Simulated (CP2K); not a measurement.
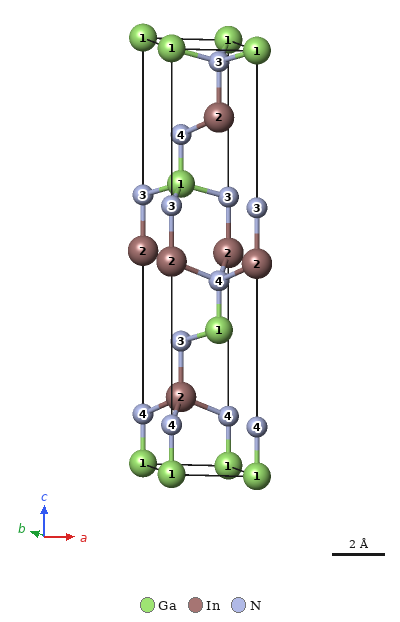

*The structure (ball-and-stick view of the cell 3 times as large as that of the calculation, set on its symmetry axes, seen slightly off an axis; atoms are numbered from 1 in the order of the input).*

Near neighbours in the crystal (not all of them lie inside the picture): Ga has 4 N at 1.92 to 2.03 Å; In has 4 N at 2.11 to 2.17 Å; N has 3 Ga at 2.03 Å and 1 In at 2.17 Å; N has 1 Ga at 1.92 Å and 3 In at 2.11 Å.

## Single-point calculation of InGaN$_{2}$

System: InGaN$_{2}$ (R3m, 4 atoms in the cell).
Method: with the settings of its input (CP2K 2026.2).

The structure was built on a prototype by a generator; it need not be a known phase. Some settings of this run were made unusual or wrong on purpose. The geometry comes from this level: r2SCAN.

Input file:
```
&GLOBAL
 PROJECT run
 RUN_TYPE ENERGY_FORCE
 PRINT_LEVEL LOW
&END GLOBAL
&FORCE_EVAL
 METHOD QS
 STRESS_TENSOR ANALYTICAL
 &DFT
  BASIS_SET_FILE_NAME BASIS_MOLOPT
  POTENTIAL_FILE_NAME GTH_POTENTIALS
  &QS
   EXTRAPOLATION USE_GUESS
  &END QS
  &MGRID
   CUTOFF 500
   REL_CUTOFF 50
  &END MGRID
  &XC
   &XC_FUNCTIONAL PBE
   &END XC_FUNCTIONAL
  &END XC
  &KPOINTS
   SCHEME MONKHORST-PACK 5 5 5
   SYMMETRY F
   FULL_GRID F
  &END KPOINTS
  &SCF
   ADDED_MOS 10
   EPS_SCF 1e-6
   MAX_SCF 80
   &DIAGONALIZATION
   &END DIAGONALIZATION
   &MIXING
    METHOD BROYDEN_MIXING
    ALPHA 1.5
   &END MIXING
   &SMEAR
    METHOD FERMI_DIRAC
    ELECTRONIC_TEMPERATURE [K] 232
   &END SMEAR
   &PRINT
    &ITERATION_INFO
    &END ITERATION_INFO
   &END PRINT
  &END SCF
  &PRINT
   &BAND_STRUCTURE
    FILE_NAME bands.bs
    ADDED_MOS 6
    &KPOINT_SET
     UNITS B_VECTOR
     SPECIAL_POINT 0.00000000 0.00000000 0.00000000
     NPOINTS 0
    &END KPOINT_SET
    &KPOINT_SET
     UNITS B_VECTOR
     SPECIAL_POINT -0.50000000 -0.50000000 -0.50000000
     NPOINTS 0
    &END KPOINT_SET
    &KPOINT_SET
     UNITS B_VECTOR
     SPECIAL_POINT -0.50000000 -0.18715442 -0.81284558
     NPOINTS 0
    &END KPOINT_SET
    &KPOINT_SET
     UNITS B_VECTOR
     SPECIAL_POINT -0.18715442 0.18715442 -0.50000000
     NPOINTS 0
    &END KPOINT_SET
    &KPOINT_SET
     UNITS B_VECTOR
     SPECIAL_POINT 0.00000000 0.00000000 -0.50000000
     NPOINTS 0
    &END KPOINT_SET
    &KPOINT_SET
     UNITS B_VECTOR
     SPECIAL_POINT 0.00000000 0.34357721 -0.34357721
     NPOINTS 0
    &END KPOINT_SET
    &KPOINT_SET
     UNITS B_VECTOR
     SPECIAL_POINT -0.34357721 0.00000000 -0.65642279
     NPOINTS 0
    &END KPOINT_SET
    &KPOINT_SET
     UNITS B_VECTOR
     SPECIAL_POINT -0.50000000 0.00000000 -0.50000000
     NPOINTS 0
    &END KPOINT_SET
   &END BAND_STRUCTURE
  &END PRINT
 &END DFT
 &SUBSYS
  &CELL
   A 5.85318652 0.00000000 0.00000000
   B 4.89206592 3.21364022 0.00000000
   C 4.89206592 1.46309637 2.86126414
  &END CELL
  &COORD
   SCALED
   Ga 0.99896763 -0.00103237 -0.00103237
   In 0.49947181 0.49947181 0.49947181
   N 0.36841238 0.36841238 0.36841238
   N 0.88314818 0.88314818 0.88314818
  &END COORD
  &KIND Ga
   BASIS_SET SZV-MOLOPT-SR-GTH
   POTENTIAL GTH-PBE
  &END KIND
  &KIND In
   BASIS_SET SZV-MOLOPT-SR-GTH
   POTENTIAL GTH-PBE
  &END KIND
  &KIND N
   BASIS_SET SZV-MOLOPT-SR-GTH
   POTENTIAL GTH-PBE
  &END KIND
 &END SUBSYS
 &PRINT
  &STRESS_TENSOR
  &END STRESS_TENSOR
  &FORCES
  &END FORCES
 &END PRINT
&END FORCE_EVAL
```

Machine: 2 threads of Arm Neoverse N1, 16 GiB of memory available, shared host.

Launched with:
```bash
cp2k.psmp -i run.inp
```

What the program printed:
```
0dzbo0

 CP2K| version string:                                       CP2K version 2026.2
 CP2K|            -lib tblite libvori libbqb
 CP2K| Input file name                                                   run.inp

 GLOBAL| Force Environment number                                              1
 GLOBAL| Cholesky decomposition library                                ScaLAPACK
 GLOBAL| Direct generalized diagonalization requested                          F
 GLOBAL| Matrix multiplication library                                 ScaLAPACK

 GENERATE|  Preliminary Number of Bonds generated:                             0
 GENERATE|  Achieved consistency in connectivity generation.

 *******************************************************************************
 *******************************************************************************
 **                                                                           **
 **     #####                         ##              ##                      **
 **    ##   ##            ##          ##              ##                      **
 **   ##     ##                       ##            ######                    **
 **   ##     ##  ##   ##  ##   #####  ##  ##   ####   ##    #####    #####    **
 **   ##     ##  ##   ##  ##  ##      ## ##   ##      ##   ##   ##  ##   ##   **
 **   ##  ## ##  ##   ##  ##  ##      ####     ###    ##   ######   ######    **
 **    ##  ###   ##   ##  ##  ##      ## ##      ##   ##   ##       ##        **
 **     #######   #####   ##   #####  ##  ##  ####    ##    #####   ##        **
 **           ##                                                    ##        **
 **                                                                           **
 **                                                ... make the atoms dance   **
 **                                                                           **
 **                      J. Chem. Phys. 152, 194103 (2020)                    **
 **                                                                           **
 *******************************************************************************

 *** available. The full set of unoccupied MOs will be used. Use           ***
 *** 'ADDED_MOS -1' to always use all available MOs and to get rid of this ***
 *** warning.                                                              ***

 TOTAL NUMBERS AND MAXIMUM NUMBERS

  Total number of            - Atomic kinds:                                   3
                             - Atoms:                                          4
                             - Shell sets:                                     4
                             - Shells:                                        10
                             - Primitive Cartesian functions:                 22
                             - Cartesian basis functions:                     28
                             - Spherical basis functions:                     26

  Maximum angular momentum of- Orbital basis functions:                        2
                             - Local part of the GTH pseudopotential:          2
                             - Non-local part of the GTH pseudopotential:      4

 SCF PARAMETERS         Density guess:                                    ATOMIC
                        --------------------------------------------------------
                        max_scf:                                              80
                        max_scf_history:                                       0
                        max_diis:                                              4
                        --------------------------------------------------------
                        eps_scf:                                        1.00E-06
                        eps_scf_history:                                0.00E+00
                        eps_diis:                                       1.00E-01
                        eps_eigval:                                     1.00E-05
                        --------------------------------------------------------
                        level_shift [a.u.]:                             0.000000
                        added MOs                                         8    0
                        --------------------------------------------------------
                        Mixing method:                            BROYDEN_MIXING
                                                charge density mixing in g-space
                        --------------------------------------------------------
                        Smear method:                                FERMI_DIRAC
                        Electronic temperature [K]:                        232.0
                        Electronic temperature [a.u.]:                  7.35E-04
                        Accuracy threshold:                             1.00E-10
                        --------------------------------------------------------
                        No outer SCF

 Extrapolation method: initial_guess

 Number of electrons:                                                         36
 Number of occupied orbitals:                                                 18
 Number of molecular orbitals:                                                26

 Number of orbital functions:                                                 26
 Number of independent orbital functions:                                     26

 SCF WAVEFUNCTION OPTIMIZATION

  ------------------------------------------------------------------------------
     1 NoMix/Diag. 0.15E+01    1.4     1.35252789      -150.7402897955 -1.51E+02
     2 Broy./Diag. 0.15E+01    2.4     1.14004799      -151.1668389157 -4.27E-01
     3 Broy./Diag. 0.15E+01    2.4     0.88756808      -154.1983277219 -3.03E+00
     4 Broy./Diag. 0.15E+01    2.4     0.07639241      -150.6320099891  3.57E+00
     5 Broy./Diag. 0.15E+01    2.5     0.07212940      -150.6847292893 -5.27E-02
     6 Broy./Diag. 0.15E+01    2.5     0.00926660      -150.7078340980 -2.31E-02
     7 Broy./Diag. 0.15E+01    2.5     0.00141601      -150.7060671666  1.77E-03
     8 Broy./Diag. 0.15E+01    2.5     0.00011355      -150.7078316038 -1.76E-03
     9 Broy./Diag. 0.15E+01    2.5     0.00003639      -150.7079638409 -1.32E-04
    10 Broy./Diag. 0.15E+01    2.5     0.00001052      -150.7078394577  1.24E-04
    11 Broy./Diag. 0.15E+01    2.5     0.00001268      -150.7078164476  2.30E-05
    12 Broy./Diag. 0.15E+01    2.5     0.00000643      -150.7078550597 -3.86E-05
    13 Broy./Diag. 0.15E+01    2.5     0.00000263      -150.7078536214  1.44E-06
    14 Broy./Diag. 0.15E+01    2.5     0.00000015      -150.7078475700  6.05E-06

  *** SCF run converged in    14 steps ***

  Electronic density on regular grids:        -35.9999998923        0.0000001077
  Core density on regular grids:               35.9999999973       -0.0000000027
  Total charge density on r-space grids:        0.0000001050
  Total charge density g-space grids:           0.0000001050

  Overlap energy of the core charge distribution:               0.00000000518121
  Self energy of the core charge distribution:               -236.94613643182475
  Core Hamiltonian energy:                                     73.01280758822966
  Hartree energy:                                              36.14410185552912
  Exchange-correlation energy:                                -22.91862045389759
  Electronic entropic energy:                                  -0.00000013317571
  Fermi energy:                                                 0.27872436921680

  Total energy:                                              -150.70784756995712
  Total energy (extrapolated to T->0):                       -150.70784750336927

 KPOINTS| Band Structure Calculation
 KPOINTS| Number of k-point sets                                               8
 KPOINTS| Number of added MOs/bands                                            6
 KPOINTS| Number of k-points in set    1                                       1
 KPOINTS| In units of b-vector [2pi/Bohr]
 KPOINTS| Special point     1 not specifi     0.000000     0.000000     0.000000
 KPOINTS| Time for k-point line                                            0.004
 KPOINTS| Number of k-points in set    2                                       1
 KPOINTS| In units of b-vector [2pi/Bohr]
 KPOINTS| Special point     1 not specifi    -0.500000    -0.500000    -0.500000
 KPOINTS| Time for k-point line                                            0.004
 KPOINTS| Number of k-points in set    3                                       1
 KPOINTS| In units of b-vector [2pi/Bohr]
 KPOINTS| Special point     1 not specifi    -0.500000    -0.187154    -0.812846
 KPOINTS| Time for k-point line                                            0.004
 KPOINTS| Number of k-points in set    4                                       1
 KPOINTS| In units of b-vector [2pi/Bohr]
 KPOINTS| Special point     1 not specifi    -0.187154     0.187154    -0.500000
 KPOINTS| Time for k-point line                                            0.004
 KPOINTS| Number of k-points in set    5                                       1
 KPOINTS| In units of b-vector [2pi/Bohr]
 KPOINTS| Special point     1 not specifi     0.000000     0.000000    -0.500000
 KPOINTS| Time for k-point line                                            0.004
 KPOINTS| Number of k-points in set    6                                       1
 KPOINTS| In units of b-vector [2pi/Bohr]
 KPOINTS| Special point     1 not specifi     0.000000     0.343577    -0.343577
 KPOINTS| Time for k-point line                                            0.004
 KPOINTS| Number of k-points in set    7                                       1
 KPOINTS| In units of b-vector [2pi/Bohr]
 KPOINTS| Special point     1 not specifi    -0.343577     0.000000    -0.656423
 KPOINTS| Time for k-point line                                            0.004
 KPOINTS| Number of k-points in set    8                                       1
 KPOINTS| In units of b-vector [2pi/Bohr]
 KPOINTS| Special point     1 not specifi    -0.500000     0.000000    -0.500000
 KPOINTS| Time for k-point line                                            0.004

 ENERGY| Total FORCE_EVAL ( QS ) energy [hartree]           -150.707847736107453

 FORCES| Atomic forces [hartree/bohr]
 FORCES|   Atom     x               y               z               |f|
 FORCES|      1  4.94855557E-03  1.48003464E-03  9.05494439E-04   5.24391313E-03
 FORCES|      2 -2.49975921E-03 -7.47604881E-04 -4.57368566E-04   2.64894228E-03
 FORCES|      3 -2.19926662E-03 -6.57753347E-04 -4.02445386E-04   2.33053115E-03
 FORCES|      4 -1.60348381E-03 -4.79610722E-04 -2.93422477E-04   1.69920085E-03
 FORCES| Sum    -1.35395408E-03 -4.04934312E-04 -2.47741991E-04
 FORCES| Total atomic force                                       1.43476115E-03

 STRESS| Analytical stress tensor [bar]
 STRESS|                        x                   y                   z
 STRESS|      x        1.27722601091E+05   5.22467009166E+03   3.19659028269E+03
 STRESS|      y        5.22467009166E+03   1.11818240033E+05   9.56274868224E+02
 STRESS|      z        3.19659028269E+03   9.56274868224E+02   1.10840361514E+05
 STRESS| 1/3 Trace                                             1.16793734213E+05
 STRESS| Determinant                                           1.57873755151E+15

 STRESS| Eigenvectors and eigenvalues of the analytical stress tensor [bar]
 STRESS|                        1                   2                   3
 STRESS| Eigenvalues   1.10255278119E+05   1.10255545036E+05   1.29870379482E+05
 STRESS|      x           0.016586173667     -0.330488352221      0.943664319496
 STRESS|      y          -0.561586074322      0.777783871780      0.282264645196
 STRESS|      z           0.827252065559      0.534630431088      0.172697197960
```

What the run reported:

```json
{"quantity": "outcome", "value": "converged"}
{"quantity": "space group (tolerance 0.01 Å)", "value": "R3m (160)"}
{"quantity": "electrons treated", "value": "36"}
{"quantity": "free energy", "value": "−4100.9694 eV"}
{"quantity": "band gap", "value": "0.31 eV"}
{"quantity": "pressure", "value": "11.68 GPa"}
{"quantity": "largest force (length of the vector)", "value": "0.270 eV/Å"}
{"quantity": "wall time", "value": "39 s (CPU time 74 s)"}
{"quantity": "peak memory", "value": "0.43 GiB"}
```

Diagnosis:

Some settings of this run were drawn to be unusual or wrong. It converged; results that depend on the unusual settings are not reference values.
